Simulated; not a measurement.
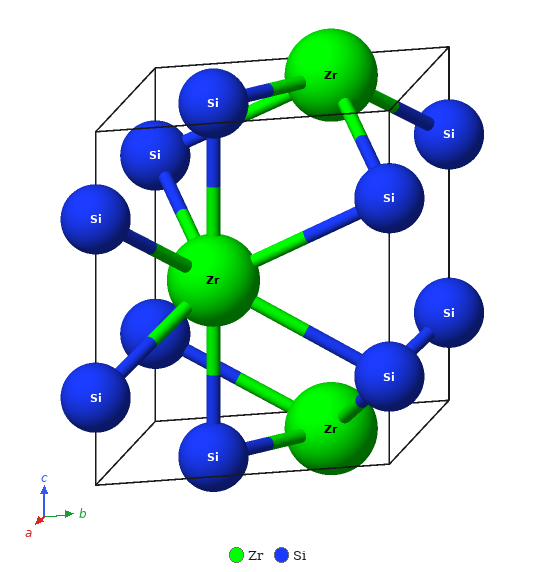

Ball-and-stick drawing of the structure, looking slightly off an axis. Lines trace the edges of the conventional unit cell. Cell: a = 4.50 Å, b = 4.50 Å, c = 5.24 Å, α = 90.00°, β = 90.00°, γ = 120.00°.

The structure comes from a structure type filled with these elements by a generator (whether the compound takes this form wasn't checked). Earlier steps of the study, as a rule a relaxation of our own, may have changed the cell and positions, so they can lie some per cent off the listed ones. The program was used for an electronic-structure calculation on it.

### Caption:

Chemical formula Zr2Si3. Space group P-6m2 (No. 187), lattice primitive hexagonal. The cell has 5 atoms, namely 2 Zr, 3 Si. Zr takes two kinds of site: 1f with eight Si at about 2.6 to 2.9 Å; 1c with nine Si at about 2.6 to 2.9 Å. Some metal-metal contacts may not be counted. The bonds build a three-dimensional framework.

All computed values are from the program, DFT PBE, scalar-relativistic, plane waves, PAW. Settings: a basis cut at 420 eV, a 12×12×8 mesh of k-points, Gaussian smearing of 0.1 eV, no spin polarisation.

### Does it come out as a metal, or with a gap?

No gap: in this calculation bands cross the Fermi level.

### How are the electrons shared out in a Bader analysis?

Zr +1.16 to +1.32 e; Si -0.92 to -0.78 e.

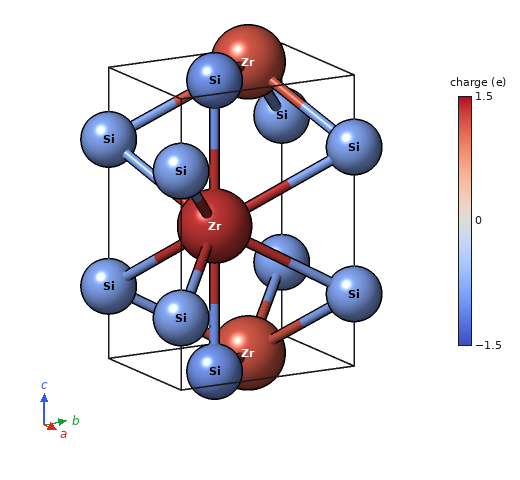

The atoms coloured by those charges. The run's cell of 5 atoms is drawn.

### Do the forces and the stress vanish for this geometry?

Yes. All forces vanish to within 0.01 eV/Å. The pressure is 0.0 GPa, close to zero.

Time and hardware: the PBE single point behind this (5 atoms in its input) took 2.8 min of wall time on one thread of Intel Xeon at 2.5 GHz (Skylake/Cascade Lake), with a peak memory of 0.58 GiB. Launch command: `dft run input.yaml --threads 1 --pin off --max-ram 2560MiB --backend cpu --events-out ev --progress --plain --runs-dir out`. The host was shared, so the time is rough. The program was a development build.
